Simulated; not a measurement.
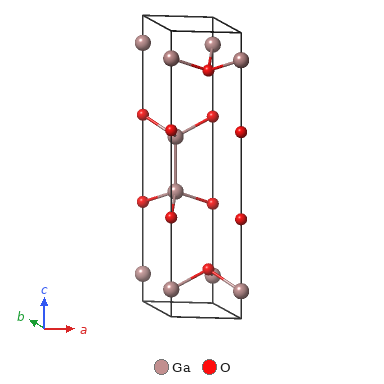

System: GaO, space group P-6m2 (No. 187) (cell built by us, not taken from a database). The picture shows the conventional cell.

Input file:
```
crystal:
  lattice:
    - [3.0846908519, 0.0, 0.0]
    - [-1.542345426, 2.6714206406, 0.0]
    - [0.0, 0.0, 12.9271888789]
  atoms:
    - { symbol: Ga, position: [0.3333333333, 0.6666666667, 0.4039770039] }
    - { symbol: Ga, position: [0.3333333333, 0.6666666667, 0.5960229961] }
    - { symbol: Ga, position: [0.0, 0.0, 0.0960308118] }
    - { symbol: Ga, position: [0.0, 0.0, 0.9039691882] }
    - { symbol: O, position: [0.6666666667, 0.3333333333, 0.1523024296] }
    - { symbol: O, position: [0.6666666667, 0.3333333333, 0.8476975704] }
    - { symbol: O, position: [0.0, 0.0, 0.3475191144] }
    - { symbol: O, position: [0.0, 0.0, 0.6524808856] }
basis:
  ecutwfc: 420
kpoints:
  mp_grid: { grid: [12, 12, 2] }
hamiltonian:
  xc: pbe
scf:
  occupations: { method: fixed }
output:
  eigenvalues: true
phonons:
  method: dfpt
  dielectric: true
  rigid_motions: translations
  eigenvectors: true
```

Command:
```bash
dft run input.yaml --threads 2 --pin off --max-ram 6144MiB --backend cpu --events-out ev --progress --plain --runs-dir out
```

Calculation: infrared-active and silent optical phonons at the zone centre of an insulator with atoms at rest in the given cell, intensity summed over the level, zero macroscopic field, imaginary frequencies are negative; PAW. Level: PBE, no spin polarisation.

| setting | value |
| --- | --- |
| wave cutoff | 420 eV |
| k mesh | 12×12×2 |
| occupations | fixed |
| pressure | 3 GPa |

Predict the infrared spectrum of the zone-centre phonons.

The strongest infrared line is at 466.1 cm⁻¹, followed by 388.7 (20 % of it).

| frequency (cm⁻¹) | degeneracy | infrared ((D/Å)²/amu) |
| --- | --- | --- |
| 34.7 | 2 | 0.004 |
| 56.1 | 1 | 0.01 |
| 73.9 | 2 | 0 |
| 80.5 | 2 | 0 |
| 204.0 | 1 | 0 |
| 213.6 | 1 | 0 |
| 388.7 | 1 | 16.6 |
| 466.0 | 2 | 0 |
| 466.1 | 2 | 83.4 |
| 471.0 | 2 | 0 |
| 471.1 | 2 | 0.326 |
| 492.6 | 1 | 0 |
| 493.3 | 1 | 0 |
| 504.8 | 1 | 0 |

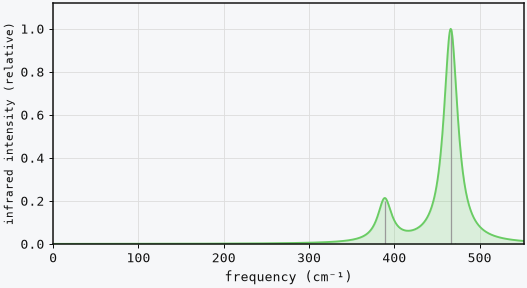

Lines are broadened by Lorentzians of 20 cm⁻¹ full width; the spectrum is scaled to its strongest line. These are zero-field (TO) frequencies; inactive modes don't show.

Note: response not fully shown to be converged on the k mesh; weakly bound, no dispersion correction.

Timing: the PBE phonon run behind this took 4 min of wall time on 2 threads of Intel Xeon 6975P-C (Granite Rapids), with a peak memory of 2 GiB. The host was shared, and the program was a development build.
